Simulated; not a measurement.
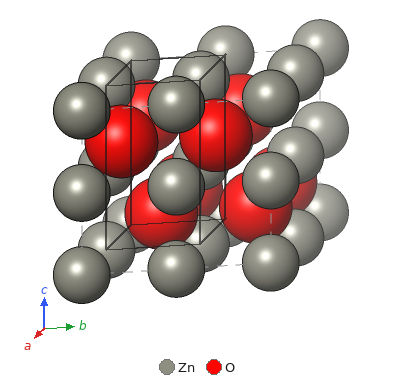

A space-filling rendering, viewed slightly off an axis. 2×2×1 cells are drawn; the solid outline is the unit cell.

ZnO, a = 2.98 Å, b = 2.93 Å, c = 5.13 Å, α = 90.00°, β = 90.00°, γ = 118.44°.

Method used: DFT, HSE06, plane waves, PAW. It ran with cutoff 420 eV, 6×6×4 k-mesh, no spin polarisation.

Is the electronic structure metallic or gapped?

Answer. A semiconductor at this level, with a gap of 2.43 eV, direct.

Would the cell expand or shrink if it could?

Answer. The computed pressure is 1.1 GPa (compressed: it would expand). The stress isn't hydrostatic: its largest component is 2.6 GPa in size.

The model was built from a structure type filled with these elements by a generator (whether the compound takes this form wasn't checked). The cell was then strained or its atoms displaced on purpose. It was the input of a calculation with the program.

Run time: the HSE06 single point behind this (4 atoms in its input) needed 48 s of wall time on 4 threads (processor not recorded). The program was a development build.
